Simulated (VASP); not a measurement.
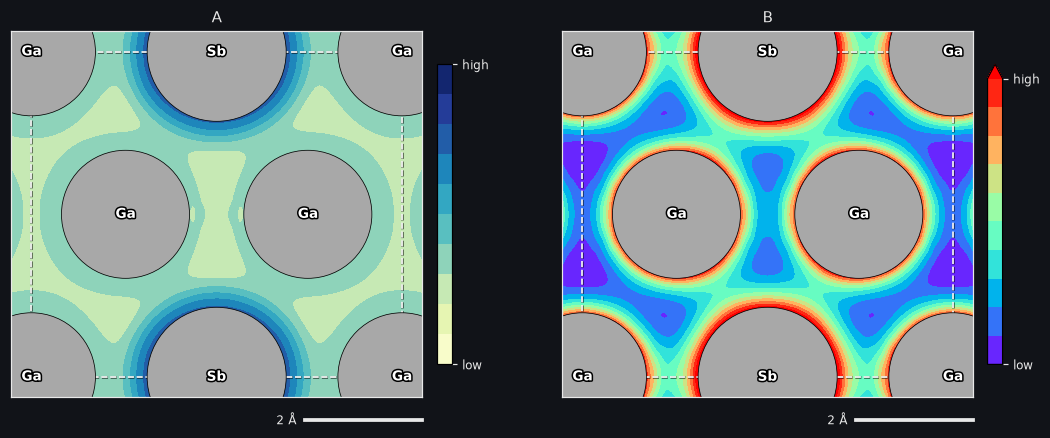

Ga3Sb: 2 fields on the (11̄0) plane of the conventional cell, with unlabelled colour scales. Grey discs cover the atomic cores.

Space group Pmmm; a cell that goes back to a database of computed crystals (as listed there, or changed since), not necessarily the ambient phase; a generated structure, not necessarily the stable one; not relaxed (largest force 0.4 eV/Å).

Theory: Kohn-Sham DFT of a periodic cell, PBE, VASP PAW PBE potentials, recommended in VASP.

The panels show electron localisation function and valence pseudo-density in some order. Assign them.

Answer. Panel A: electron localisation function. Panel B: valence pseudo-density. From the grid: Ga–Sb (3.16 Å): ρ at the midpoint is about 0.17 e/Å³; the ELF is about 0.40 at the midpoint.

Run time: the PBE single point behind this (4 atoms in its input) took 98 s of wall time on one MPI rank of Intel Xeon Platinum 8488C (Sapphire Rapids). Launch command: `mpirun -np 1 vasp_std > vasp.out`. The host was shared with other jobs.
